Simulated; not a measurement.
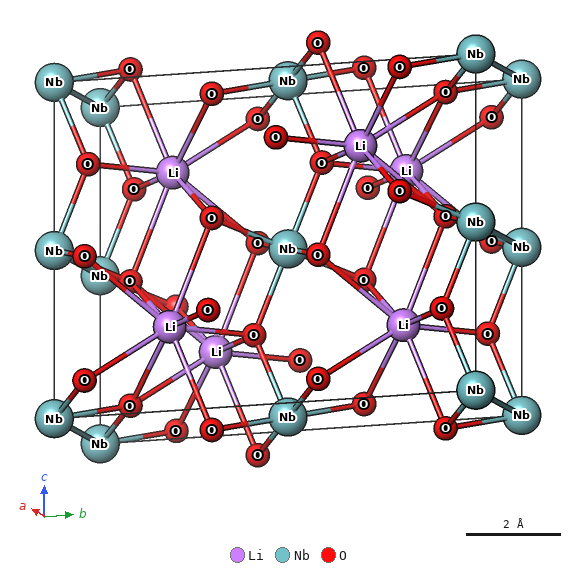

Solid LiNbO$_{3}$ (built on the NaFeF3-63 type type), before the relaxation. Style: ball-and-stick. Shown: the conventional cell (2 times the calculation's cell), from a free direction. Lengths and directions refer to the drawn axes.

All numbers below come from DFT, r2SCAN+rVV10, plane waves, PAW.

Input
```yaml
crystal:
  lattice:
    - [1.4909256147, -4.7999470292, 0.0]
    - [1.4909256147, 4.7999470292, 0.0]
    - [0.0, 0.0, 7.363088358]
  atoms:
    - { symbol: Li, position: [0.2737784885, 0.7262215115, 0.75] }
    - { symbol: Li, position: [0.7262215115, 0.2737784885, 0.25] }
    - { symbol: Nb, position: [0.0, 0.0, 0.0] }
    - { symbol: Nb, position: [0.0, 0.0, 0.5] }
    - { symbol: O, position: [0.9196117177, 0.0803882823, 0.75] }
    - { symbol: O, position: [0.0803882823, 0.9196117177, 0.25] }
    - { symbol: O, position: [0.373777193, 0.626222807, 0.0653066166] }
    - { symbol: O, position: [0.626222807, 0.373777193, 0.9346933834] }
    - { symbol: O, position: [0.373777193, 0.626222807, 0.4346933834] }
    - { symbol: O, position: [0.626222807, 0.373777193, 0.5653066166] }
kpoints:
  mp_grid: { grid: [8, 8, 4] }
hamiltonian:
  xc: r2scan
  dispersion: rvv10
scf:
  occupations: { method: fermi_dirac, width: 0.03 }
relax:
  f_tol: 0.01
  cell: {}
  max_steps: 120
```

Run as
```bash
dft run input.yaml --threads 4 --pin off --max-ram 4608MiB --backend cpu --events-out ev --progress --plain --runs-dir out
```

> Where does the relaxation end?

The largest moves relative to the cell, 0.008 Å, are those of Li1 and Li2. Li2 goes along −b. By element the largest moves are Li 0.008 Å, O 0.007 Å. Nb stays in place. The drawn cell changes as follows: a 2.982 → 2.987 Å (+0.2 %), b 9.600 → 9.547 Å (−0.6 %), c 7.363 → 7.367 Å (+0.1 %); the volume changes by −0.3 %. Some distances before and after: Li1–O10 2.466 → 2.455 Å, Nb3–Nb3 2.982 → 2.987 Å. The space group stays Cmcm (No. 63). The energy falls by 0.3 meV per atom in 3 accepted moves (4 points after the start). Largest force component: 0.084 eV/Å at the start, 0.0086 eV/Å at the end. Pressure: 0.38 GPa at the start and 0.00 GPa at the end. The SCF was repeated once at an unchanged geometry on a basis and grid sized afresh for the cell, which shifted the energy by less than 0.05 meV per atom at most.

Step by step:

| step | E − E(0), meV/atom | largest force component, eV/Å | pressure, GPa | volume, Å³/atom | note |
| --- | --- | --- | --- | --- | --- |
| 0 | 0.00 | 0.0838 | 0.38 | 10.539 |  |
| 1 | -0.07 | 0.0591 | -0.21 | 10.495 |  |
| 2 | -0.28 | 0.0157 | 0.01 | 10.507 |  |
| 3 | -0.29 | 0.0085 | 0.00 | 10.503 |  |
| 4 | -0.27 | 0.0086 | 0.00 | 10.503 | same geometry, new basis |

Final geometry:

```
Li Nb O
1.0
     1.49338   -4.77332    0.00000
     1.49338    4.77332    0.00000
     0.00000    0.00000    7.36690
Li Nb O
2 2 6
Direct
  0.27294 0.72706 0.75000
  0.72706 0.27294 0.25000
  0.00000 0.00000 0.00000
  0.00000 0.00000 0.50000
  0.91896 0.08104 0.75000
  0.08104 0.91896 0.25000
  0.37304 0.62696 0.06513
  0.62696 0.37304 0.93487
  0.37304 0.62696 0.43487
  0.62696 0.37304 0.56513
```

Timing: the r2SCAN+rVV10 relaxation behind this (10 atoms in its input) took 58 s of wall time on 4 threads of Arm Neoverse V1, with a peak memory of 1.2 GiB. The host was shared with other jobs. The program was a development build.
